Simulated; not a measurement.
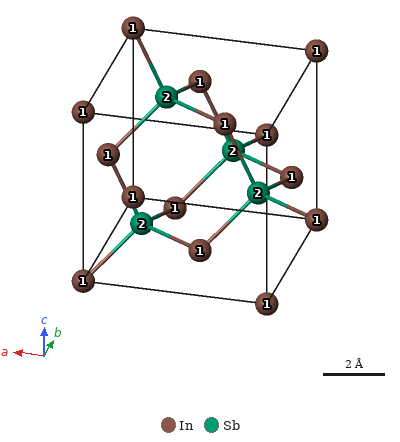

Fig. 1: The structure (ball-and-stick view of the cell 4 times as large as that of the calculation, set on its symmetry axes, seen at an oblique angle; atoms are numbered from 1 in the order of the input). Near neighbours in the crystal (not all of them lie inside the picture): In has 4 Sb at 2.73 Å; Sb has 4 In at 2.73 Å.

**Run report: InSb, band-structure calculation (part 1 of 2)**

- system: InSb (F-43m, 2 atoms in the cell)
- method: DFT, HSE06, plane waves, PAW, no spin polarisation (unnamed code)

The structure was built on a prototype by a generator. The geometry comes from this level: r2SCAN (a point of a series of strains). It belongs to a series of runs on one base structure; here: hydrostatic strain -3.7%. Figures and captions count atoms from 1; the log counts them from 0 in places.

The program's output
```
Warning: output.stress: scf.convergence.dr2_threshold = 1e-7 eV (the SCF's general default) is looser than the 2e-10 eV advised for a printed stress (1e-10 eV for each atom of the cell: 2). What an SCF threshold leaves in a stress goes as its square root, and in the free energy as the threshold itself, and one threshold admits the most on a small cell: of the crystals measured, under no hybrid functional and no lock of the moments, on runs that ended without the residual-converged pass, on stresses that held no estimate of that error, the worst erred by over 100 MPa in a component at 1e-7 eV an atom and by under 5 at 1e-10. Set scf.convergence.dr2_threshold to 2e-10 eV or tighter. The threshold is an SCF's pass mark: one that does not reach it within its budget of iterations ends unconverged, or closes short of it on a stop that the run arms, and scf.convergence.dr2_threshold's page says what that costs each kind of run
Warning: output.stress: scf.exx.energy_threshold = 1e-6 eV is looser than the 2e-8 eV advised for a stress under a hybrid functional (1e-8 eV for each atom of the cell: 2). Every SCF of the exchange loop can meet its threshold on dr2 while the loop round them stops early: no threshold on dr2 bounds what that leaves in the stress. Set scf.exx.energy_threshold to 2e-8 eV or tighter. The threshold is the loop's pass mark: a loop that does not reach it within its budget of cycles ends unconverged, and scf.exx.energy_threshold's page has the law
scf.n_extra_bands = 4 over 14 filled bands (N_el = 28.0): the run solves 18 bands
Engine: dft, aarch64-unknown-linux-gnu
Pseudopotentials: kind: paw
Pseudopotential: In, paw, valence charge 13, recommended cutoff 420 eV (normal), In.paw
Pseudopotential: Sb, paw, valence charge 15, recommended cutoff 420 eV (normal), Sb.paw
Functional definition: HSE06
  parameter a = 0.25
  parameter omega = 0.11/bohr
  exchange = pbe_x - a*pbe_x_sr(omega) + a*exact_x_sr(omega)
  correlation = pbe_c
davidson cushion auto → on  (no smearing: the cushion is to keep the highest requested band from converging to the state above it; pin scf.eigensolver.cushion to override)
Crystal: 2 atoms, lattice volume = 62.960 Å³
Basis set: ecut = 420 eV, 1243 PW (Γ), exchange–correlation on 60×60×60 points (8 copies of the dense FFT grid, shifted against one another)
Bands: 18, of which v1, the nominal top of the filled ones, is band 14 counted from 1 (13 counted from 0)
Symmetry: 24 space group operations
Space group: F-43m (ITA 216), of the structure as read, at distance tolerance 4.0e-5 Å
k-points: 8 of 64 (time reversal used)
Non-local potential: In, projectors of the file, l = 0: 2, l = 1: 2, l = 2: 2, l = 3: 2
Non-local potential: Sb, projectors of the file, l = 0: 2, l = 1: 2, l = 2: 2, l = 3: 2
PAW form: soft (Blöchl's): semilocal exchange-correlation on the pseudo side does not see the compensation charge
PAW frozen core: In, regenerated for the run's functional, and the local potential with it (the file was generated under x = pbe(κ = 0.804, μ = 0.2195149727645171), c = pbe(β = 0.06672455060314922))
PAW frozen core: Sb, regenerated for the run's functional, and the local potential with it (the file was generated under x = pbe(κ = 0.804, μ = 0.2195149727645171), c = pbe(β = 0.06672455060314922))
PAW one-centre angular grid: In, 590 points (default); XC on 64 Gauss nodes
PAW one-centre angular grid: Sb, 590 points (default); XC on 64 Gauss nodes
Initial density: superposition of atomic densities (neutral atoms: chi_scale 0, normalization atom), corrected by the library's trained network
Initial wavefunctions: pseudopotential atomic-orbital guess
Functional: x = pbe(κ = 0.804, μ = 0.2195149727645171), c = pbe(β = 0.06672455060314922), warm-up for x = pbe(κ = 0.804, μ = 0.2195149727645171) + 0.25 (exact − pbe) at short range (hse, ω = 0.20786987370883472 Å⁻¹), c = pbe(β = 0.06672455060314922); HSE06 as pw.x's `hse` composes it (authors' and Libxc's form: `xc: wpbeh`)
SCF iter   1: F=—  HF=-12082.213272 eV  |F-HF|=—  |Δ(HF+E_count)|=         —  Δρ=1.70e-3  dr2=1.49e-3  ethr=1.77e-3  ⟨swp⟩=6.9  Hψ=639  notcnv=0
preconditioner: auto → none  [insulator: Δε(μ)=0.245 eV  Ē_g=14.347 eV  n_scr=14 (ndim 8)  ℏωp=19.9 eV  f_vac=0.086]
iter 2 solved again at ethr=3.70e-7 eV; its pass at ethr=5.32e-6 eV (dr2=1.04e-4 eV) is discarded
SCF iter   2: F=—  HF=-12082.213826 eV  |F-HF|=—  |Δ(HF+E_count)|=   5.54e-4  Δρ=4.73e-4  dr2=1.04e-4  ethr=3.70e-7  ⟨swp⟩=3.1  Hψ=877  notcnv=0  defer=1
SCF iter   3: F=—  HF=-12082.213890 eV  |F-HF|=—  |Δ(HF+E_count)|=   6.40e-5  Δρ=2.56e-4  dr2=2.20e-5  ethr=3.70e-7  ⟨swp⟩=3.4  Hψ=387  notcnv=0
SCF iter   4: F=-12082.213928 eV  HF=-12082.213928 eV  |F-HF|=6.27e-7  |Δ(HF+E_count)|=   3.79e-5  Δρ=2.93e-5  dr2=3.62e-7  ethr=7.87e-8  ⟨swp⟩=4.0  Hψ=398  notcnv=0  defer=1
SCF 1 stopped early in 4 iterations: F = -12082.213928 eV  dr2 = 3.62e-7
  greatest PAW one-centre occupation: 0.995 electrons in one spin orbital (limit 2), on the Sb atom at site 1 (counted from 0), in its partial waves of l = 2
Initial density: handed on by an earlier stage of this run
Initial wavefunctions: those handed on with the density
Functional: x = pbe(κ = 0.804, μ = 0.2195149727645171) + 0.25 (exact − pbe) at short range (hse, ω = 0.20786987370883472 Å⁻¹), c = pbe(β = 0.06672455060314922); HSE06 as pw.x's `hse` composes it (authors' and Libxc's form: `xc: wpbeh`)
Exchange kernel: α = 0.2500, screened, ω = 0.2079 Å⁻¹, Wigner–Seitz truncation, v(0) = 1038.4371 eV·Å³, q-mesh 4×4×4, nearest image of the exchange supercell L = 17.86 Å, pair-density grid 18×18×18, without the augmentation charges, whose exchange is taken in its separable form by FFT convolution over the k-point mesh (sized by the pseudopotential files, 25×25×25 at the most), smooth part of the exact exchange by density-matrix convolution
Frozen-core exchange: fock
SCF iter   1: F=—  HF=-12090.634698 eV  |F-HF|=—  |Δ(HF+E_count)|=         —  Δρ=5.15e-3  dr2=9.21e-3  ethr=1.29e-8  ⟨swp⟩=10.4  Hψ=1027  notcnv=0
preconditioner: auto → none  [insulator: Δε(μ)=0.983 eV  Ē_g=16.251 eV  n_scr=14 (ndim 8)  ℏωp=19.9 eV  f_vac=0.086]
SCF iter   2: F=—  HF=-12090.632738 eV  |F-HF|=—  |Δ(HF+E_count)|=   1.96e-3  Δρ=1.66e-3  dr2=1.40e-3  ethr=1.29e-8  ⟨swp⟩=5.5  Hψ=717  notcnv=0
SCF iter   3: F=—  HF=-12090.638412 eV  |F-HF|=—  |Δ(HF+E_count)|=   5.67e-3  Δρ=1.10e-3  dr2=3.86e-4  ethr=1.29e-8  ⟨swp⟩=6.5  Hψ=729  notcnv=0  defer=5
SCF iter   4: F=—  HF=-12090.638356 eV  |F-HF|=—  |Δ(HF+E_count)|=   5.65e-5  Δρ=1.72e-4  dr2=1.71e-5  ethr=1.29e-8  ⟨swp⟩=4.0  Hψ=566  notcnv=0
SCF iter   5: F=-12090.638433 eV  HF=-12090.638433 eV  |F-HF|=6.44e-7  |Δ(HF+E_count)|=   7.78e-5  Δρ=7.72e-5  dr2=2.44e-6  ethr=1.29e-8  ⟨swp⟩=4.5  Hψ=496  notcnv=0
SCF 2 stopped early in 5 iterations: F = -12090.638433 eV  dr2 = 2.44e-6
hybrid outer 1: dexx = +6.295e-3 eV, tail = 3.22e-5 eV
Exchange kernel: α = 0.2500, screened, ω = 0.2079 Å⁻¹, Wigner–Seitz truncation, v(0) = 1038.4371 eV·Å³, q-mesh 4×4×4, nearest image of the exchange supercell L = 17.86 Å, pair-density grid 18×18×18, without the augmentation charges, whose exchange is taken in its separable form by FFT convolution over the k-point mesh (sized by the pseudopotential files, 25×25×25 at the most), smooth part of the exact exchange by density-matrix convolution
Frozen-core exchange: fock
SCF iter   1: F=—  HF=-12090.638290 eV  |F-HF|=—  |Δ(HF+E_count)|=         —  Δρ=3.39e-5  dr2=7.43e-7  ethr=5.74e-7  ⟨swp⟩=2.9  Hψ=338  notcnv=0
preconditioner: auto → none  [insulator: Δε(μ)=1.054 eV  Ē_g=16.221 eV  n_scr=14 (ndim 8)  ℏωp=19.9 eV  f_vac=0.084]
SCF iter   2: F=—  HF=-12090.638290 eV  |F-HF|=—  |Δ(HF+E_count)|=   5.67e-7  Δρ=1.43e-5  dr2=1.56e-7  ethr=2.49e-9  ⟨swp⟩=4.5  Hψ=532  notcnv=0
SCF iter   3: F=—  HF=-12090.638290 eV  |F-HF|=—  |Δ(HF+E_count)|=   3.35e-8  Δρ=6.37e-6  dr2=2.19e-8  ethr=4.85e-10  ⟨swp⟩=2.1  Hψ=321  notcnv=0
SCF iter   4: F=-12090.638290 eV  HF=-12090.638290 eV  |F-HF|=1.16e-10  |Δ(HF+E_count)|=   2.74e-9  Δρ=8.08e-7  dr2=2.35e-9  ethr=6.98e-11  ⟨swp⟩=3.9  Hψ=393  notcnv=0
SCF 3 converged in 4 iterations: F = -12090.638290 eV  dr2 = 2.35e-9
  Residual-converged pass: ⟨swp⟩=3.0  Hψ=382  notcnv=0  max |occ|·‖R‖ = 2.4e-6 eV (tolerance 2.4e-6 eV)  dr2=2.35e-9  dr2_onsite=6.15e-11  max |Δocc| = 0.0e0
```

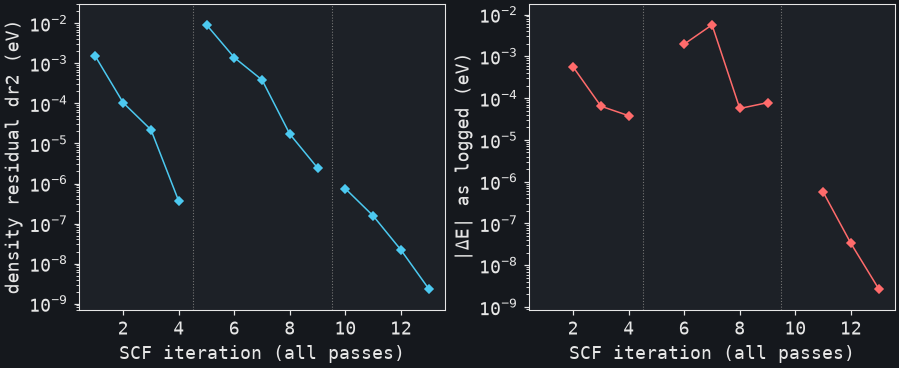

Fig. 2: Convergence of the self-consistent field: density residual dr2 and size of the energy change against the SCF iteration. The run starts with a semilocal functional; after that each stretch between dotted lines is one SCF of the hybrid functional between two exact rebuilds of the exchange operator by the outer loop. Early passes are stopped at a loose threshold. The passes take 4, 5 and 4 iterations.

```
hybrid outer 2: dexx = +3.046e-7 eV, tail = 9.18e-9 eV, Δε = 1.98e-3 eV (about 6.20e-5 eV left of the loop's levels)
NSCF: frozen V_eff on 6 k-points
hybrid SCF converged: 2 outer / 9 inner (+4 warm-up), last move |dexx| = 3.05e-7 eV, tail = 9.18e-9 eV
Stability not checked: this state was not tested for a lower state beside it, because the functional holds exact exchange (a hybrid, or Hartree-Fock), whose exchange loop this test does not read (fock_operator; see scf.lower_state_search)
Free energy (F): -12090.638290 eV
Frozen-core exchange: fock
Harris-Foulkes:  -12090.638290 eV  (|F-HF|=1.16e-10)
Internal energy: -12090.638290 eV  (E = F + TS)
E sigma→0 (E₀):  -12090.638290 eV
Fermi energy:    8.078520 eV
--- Per-component energies (eV) ---
  E_band       = -289.312072
  E_kinetic    = 453.601873
  E_local      = -3106.514530  (includes V_loc(G=0)·N_el)
  E_nonlocal   = 730.517571
  E_hartree    = 1344.974005
  E_xc         = -282.664693
  E_vxc        = -157.841259  (∫ρ·V_xc dr)
  E_exx        = -73.282368  (= α·E_x^exact, valence–valence)
  E_paw        = -8741.698368  (= ΣΔE_a)
  E_vpaw       = -752.458644  (= ΣTr[D̂ρ^β])
  E_aug_tail   = 0.000025  (compensation charges beyond the density's cutoff)
  E_ewald      = -2416.108341
  E_core_change = 0.536539  (= ΣΔE_core)
  E_smearing   = -0.000000  (= −TS)
  E_closure    = -0.000003  (closes the sum)
  Σ components = -12090.638290   (vs F -12090.638290, Δ=0.00e0)
--- Forces (eV/Å), atoms counted from 1 ---
  atom   1  In     0.00000000    -0.00000000     0.00000000
  atom   2  Sb    -0.00000000     0.00000000     0.00000000
  max |Σ_I F_I| component: 6.48e-17 eV/Å
--- Stress (GPa, compression-positive) ---
        6.412768      -0.000000      -0.000000
       -0.000000       6.412768       0.000000
       -0.000000       0.000000       6.412768
  P = ⅓ Tr σ = 6.4128 GPa (64.128 kbar)
--- Band table (eV; the first three rows and the last of 8) ---
  k-point 0: bands = ["-22.7991", "-22.7991", "-22.7991", "-22.7727", "-22.7727", "-8.5427", "-8.5427", "-8.5427", "-8.4254", "-8.4254", "-4.2394", "8.0785", "8.0785", "8.0785", "9.1327", "11.6725", "11.6725", "11.6725"]
  k-point 1: bands = ["-22.7991", "-22.7984", "-22.7984", "-22.7722", "-22.7722", "-8.5725", "-8.5282", "-8.5282", "-8.4265", "-8.4265", "-3.5689", "4.1052", "7.3564", "7.3564", "9.7931", "12.5206", "12.5206", "13.9020"]
  k-point 2: bands = ["-22.7990", "-22.7977", "-22.7977", "-22.7717", "-22.7717", "-8.6014", "-8.5162", "-8.5162", "-8.4248", "-8.4248", "-2.4912", "1.5684", "6.8570", "6.8570", "9.4079", "12.5787", "12.5787", "14.8635"]
  k-point 7: bands = ["-22.7988", "-22.7986", "-22.7959", "-22.7724", "-22.7706", "-8.6283", "-8.4989", "-8.4868", "-8.4384", "-8.4260", "-1.6399", "1.4539", "4.6225", "4.7764", "12.6769", "12.7120", "13.2849", "13.7180"]
```

Time and hardware: the HSE06 single point behind this (2 atoms in its input) took 14 s (wall time) on 4 threads (processor not recorded). The command was `dft run input.yaml --threads 4 --pin off --max-ram 3686MiB --backend cpu --events-out ev --progress --plain --runs-dir out`. The unnamed code was a development build.
